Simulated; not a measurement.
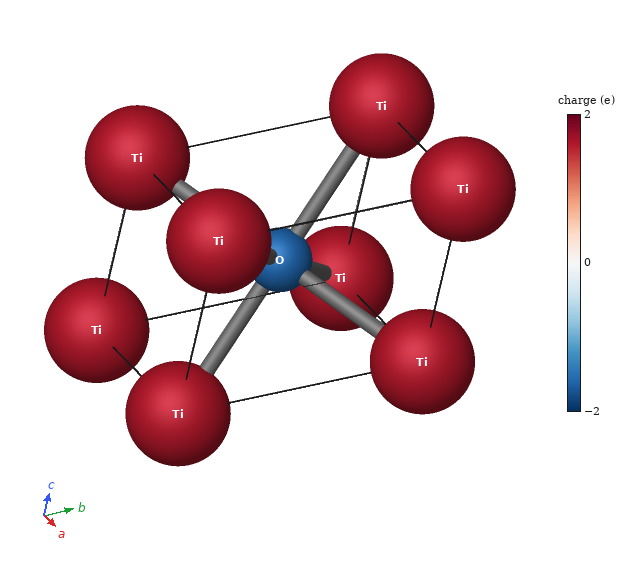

We look at a ball-and-stick model of the crystal slightly off an axis. The parallelepiped is the simulation cell. The atoms of this TiO cell are coloured by their Bader charge.

Results below were computed with DFT, PAW plane waves, r2SCAN; the settings were 500 eV cutoff, Brillouin-zone sampling on a 9×9×9 mesh, Fermi-Dirac smearing of 0.1 eV, collinear spins. The pressure of the cell is -26 GPa.

Describe the charge distribution among the elements.

Most positive: Ti; most negative: O. Charges: about Ti +1.6 e; O -1.6 e.

Origin of the cell: a generated cell, made by putting these elements into a known structure type (the compound may or may not exist in this form). The atoms were relaxed in a fixed cell with the program, DFT, PAW plane waves, r2SCAN.

At this level of theory the cell isn't at rest (stretched, at -26 GPa), so its distances can differ from those at equilibrium, the more so the softer the solid.

The run behind this (2 atoms in its input) took 17 s of wall time on 2 threads of Arm Neoverse V1. Command: `dft run input.yaml --threads 2 --pin off --max-ram 4096MiB --backend cpu --events-out ev --progress --plain --runs-dir out`. The host was shared with other jobs. The program was a development build.
